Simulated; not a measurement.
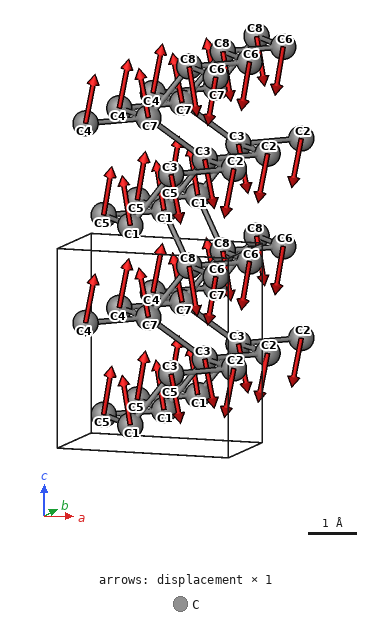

A relaxation of solid C (a generated structure, set up in Pcca) (coarse preliminary run). The starting structure is drawn; red arrows show the displacements (the part carried along by the change of the cell is left out), at their true length.

Style: ball-and-stick. Shown: the cell of the calculation, repeated 1 × 3 × 2 with one cell outlined, slightly off an axis.

Level of theory: DFT PBE, scalar-relativistic, plane waves, PAW.

The input:
```yaml
crystal:
  lattice:
    - [3.84788146, 0.0, 0.0]
    - [0.0, 2.13130708, 0.0]
    - [0.0, 0.0, 4.28709685]
  atoms:
    - { symbol: C, position: [0.38084298, 0.231592, 0.115374] }
    - { symbol: C, position: [0.88084298, 0.768408, 0.384626] }
    - { symbol: C, position: [0.61915702, 0.231592, 0.384626] }
    - { symbol: C, position: [0.11915702, 0.231592, 0.615374] }
    - { symbol: C, position: [0.11915702, 0.768408, 0.115374] }
    - { symbol: C, position: [0.88084298, 0.231592, 0.884626] }
    - { symbol: C, position: [0.38084298, 0.768408, 0.615374] }
    - { symbol: C, position: [0.61915702, 0.768408, 0.884626] }
basis:
  ecutwfc: 420
kpoints:
  mp_grid: { grid: [4, 8, 4] }
hamiltonian:
  xc: pbe
scf:
  occupations: { method: gaussian, width: 0.1 }
  lower_state_search: "off"
output:
  forces: true
  stress: true
  eigenvalues: true
relax:
  adjacent_minimum: "off"
  f_tol: 0.04
  max_steps: 70
  cell: { stress_tol: 0.4 }
```

Launched with:
```bash
dft run input.yaml --threads 1 --pin off --max-ram 2560MiB --backend cpu --events-out ev --progress --plain --runs-dir out
```

Q: What did the optimiser do to the structure, and how much energy did it gain?

A: After 25 accepted moves (30 points after the start) the energy has fallen by 22.406 eV per cell of the calculation. Largest force component: 2.4 eV/Å at the start, 0.0017 eV/Å at the end. Pressure: 176.18 GPa at the start and 0.08 GPa at the end. The SCF was repeated 5 times at an unchanged geometry on a basis and grid sized afresh for the cell, which shifted the energy by 1.192 eV per cell of the calculation at most. The largest moves relative to the cell, 1.10 Å, are those of 8 atoms (C1, C2, C3, C4 and others). C4 goes along [1 0 3]. Cell: a 3.848 → 4.270 Å (+11.0 %), b 2.131 → 2.468 Å (+15.8 %), c 4.287 → 8.041 Å (+87.6 %). Volume +141.0 %. Among the contacts that change: C1–C8 1.672 → 4.440 Å, C1–C8 (another image) 1.769 → 4.440 Å, C1–C5 1.524 → 1.425 Å, C1–C3 1.474 → 1.423 Å. Near contacts open: C1–C8 (1.67 → 4.44 Å), C2–C4 (1.67 → 4.44 Å), C3–C7 (1.67 → 4.44 Å), C5–C6 (1.67 → 4.44 Å). Bond angles that change, for instance: C5–C1–C5 93.1° → 120.0°, C3–C1–C5 114.3° → 120.0°, C3–C1–C5 116.4° → 120.0°. The space group (tolerance 0.01 Å) goes from Pcca (No. 54) to Fmmm (No. 69). The run took 2 min on 1 thread of Arm Neoverse V1, with other jobs on the host, peak memory 0.35 GiB.
